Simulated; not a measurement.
Geometry optimisation.

```
crystal:
  lattice:
    - [4.476738, 0.0, 0.0]
    - [-2.238369, 3.876971, 0.0]
    - [0.0, 0.0, 7.34283]
  atoms:
    - { symbol: Ba, position: [0.0, 0.0, 0.0] }
    - { symbol: Ag, position: [0.3333, 0.6667, 0.6225] }
    - { symbol: Ag, position: [0.6667, 0.3333, 0.3775] }
    - { symbol: Se, position: [0.3333, 0.6667, 0.2529] }
    - { symbol: Se, position: [0.6667, 0.3333, 0.7471] }
  symmetry: { tolerance: 0.0003 }
kpoints:
  mp_grid: { grid: [5, 5, 3], shift: [0, 0, 0] }
magnetization:
  spin_polarized: false
scf:
  occupations: { method: fermi_dirac, width: 0.1089 }
hamiltonian:
  pseudopotentials: { kind: paw }
  xc: r2scan
  hubbard: { sites: [{ species: Ag, l: d, u_eff: 1.0 }], double_counting: fll }
basis:
  ecutwfc: 500
output:
  forces: true
  stress: true
  eigenvalues: true
relax:
  max_steps: 40
  cell: {}
```

Run as:
```bash
dft run input.yaml --threads 1 --pin off --max-ram 2560MiB --backend cpu --events-out ev --progress --plain --runs-dir out
```

Q: How does the optimisation go?

A: The optimisation met its thresholds at geometry 4, counting the start as the first. The energy fell by about 12 meV/atom from the first step to the last. The largest force component goes from about 0.073 eV/Å at the start to 4 × 10⁻³ eV/Å at the end, with a peak of 0.18 eV/Å at step 2. The volume grows from 25.5 to 26.8 Å³ per atom (+5 %), overshooting to 27.6 at step 2, as the pressure goes from 2.8 GPa to about 0 GPa.

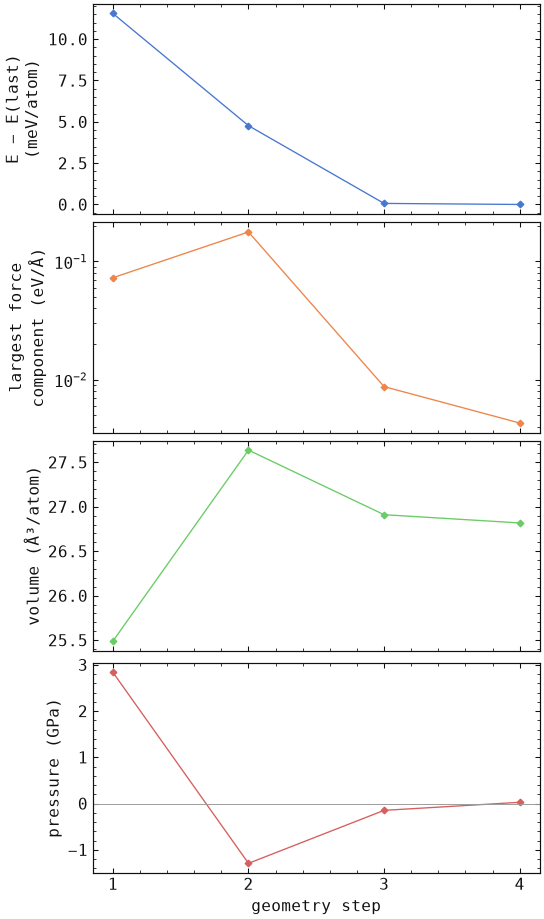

History of the run, step by step. Atoms and cell relax. A closing SCF on a freshly chosen basis isn't drawn.

Time and hardware: the run behind this (5 atoms in its input) took 59 s of wall time on one thread of Arm Neoverse V2. The host was shared, so the time is rough. The program was a development build.
